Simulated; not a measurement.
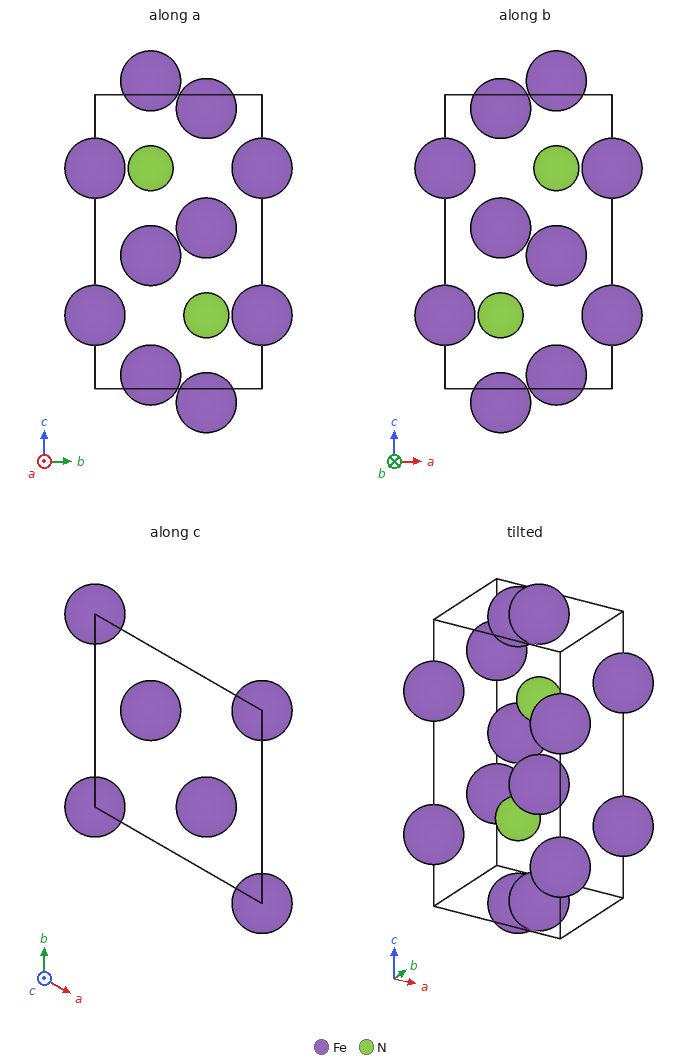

Spheres-only drawing of the structure, looking along the a axis, along the b axis, along the c axis and slightly off an axis. The frame is the conventional unit cell; atoms at its boundary are shown with their periodic copies.

Lattice parameters: a = 3.9796 Å, b = 3.9796 Å, c = 6.0675 Å, α = 90.000°, β = 90.000°, γ = 120.000°.

**Record the structure as a CIF with its space group and independent sites, with free fractional coordinates to two decimals.**

```cif
data_structure
_symmetry_space_group_name_H-M 'P 63/m m c'
_symmetry_Int_Tables_number 194
_cell_length_a 3.9796
_cell_length_b 3.9796
_cell_length_c 6.0675
_cell_angle_alpha 90.000
_cell_angle_beta 90.000
_cell_angle_gamma 120.000
_cell_volume 83.22
loop_
_atom_site_label
_atom_site_type_symbol
_atom_site_symmetry_multiplicity
_atom_site_Wyckoff_symbol
_atom_site_fract_x
_atom_site_fract_y
_atom_site_fract_z
_atom_site_occupancy
Fe1 Fe 2 b 0.00 0.00 0.25 1
Fe2 Fe 4 f 0.3333 0.6667 0.55 1
N1 N 2 c 0.3333 0.6667 0.25 1
```

Starting structure: a structure type filled with these elements by a generator (whether the compound takes this form wasn't checked). Relaxation method: DFT PBE, scalar-relativistic, plane waves, PAW.

Time and hardware: the PBE cell relaxation behind this (8 atoms in its input) needed 4.1 min of wall time on one thread of Intel Xeon 6975P-C (Granite Rapids), with a peak memory of 0.92 GiB. Launch command: `dft run input.yaml --threads 1 --pin off --max-ram 2560MiB --backend cpu --events-out ev --progress --plain --runs-dir out`. The host was shared, and the program was a development build.
